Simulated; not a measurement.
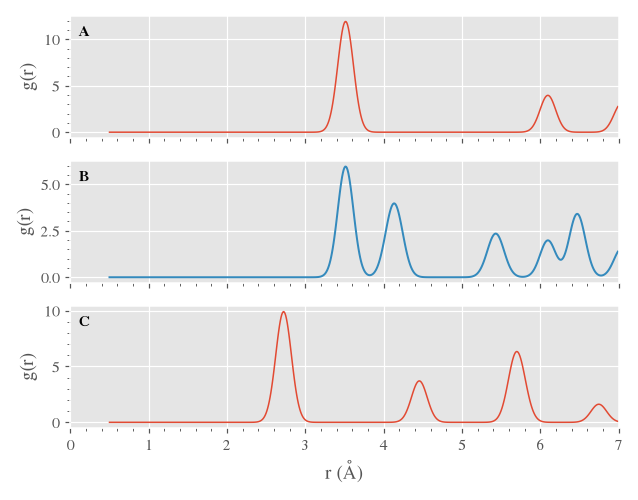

Calculated partial radial distribution functions of Te2Mo, each distance broadened by a Gaussian of σ = 0.10 Å. It is based on the geometry relaxed with DFT, r2SCAN+rVV10, plane waves, PAW; the starting structure was generated, so it need not be a known form of this composition.

```cif
data_structure
_symmetry_space_group_name_H-M 'P-3m1'
_symmetry_Int_Tables_number 164
_cell_length_a 3.5192
_cell_length_b 3.5192
_cell_length_c 7.2140
_cell_angle_alpha 90.000
_cell_angle_beta 90.000
_cell_angle_gamma 120.000
_cell_volume 77.38
loop_
_atom_site_label
_atom_site_type_symbol
_atom_site_symmetry_multiplicity
_atom_site_Wyckoff_symbol
_atom_site_fract_x
_atom_site_fract_y
_atom_site_fract_z
_atom_site_occupancy
Mo1 Mo 1 a 0.00000 0.00000 0.00000 1
Te1 Te 2 d 0.33333 0.66667 0.25345 1
```

> Assign each lettered curve to its atom pair.

panel A is Mo–Mo (first distance 3.52 Å); panel B is Te–Te (first distance 3.52 Å); panel C is Mo–Te (first distance 2.73 Å).

> Tabulate the first and second shells, merging distances less than 0.12 Å apart and averaging over sites.

```csv
pair,first shell (Å),neighbours in it,second shell (Å),neighbours in the second
Mo–Mo,3.52,6 Mo per Mo,6.10,6
Te–Te,3.52,6 Te per Te,4.10–4.18,6
Mo–Te,2.73,6 Te per Mo,4.46,6
```

Time and hardware: the r2SCAN+rVV10 relaxation behind this (3 atoms in its input) took 65 s on 2 threads of AMD EPYC 7R13 (Zen 3), with a peak memory of 0.9 GiB. The command was `dft run input.yaml --threads 2 --pin off --max-ram 29491MiB --backend cpu --events-out ev --progress --plain --runs-dir out`. The host was shared with other jobs. The program was a development build.
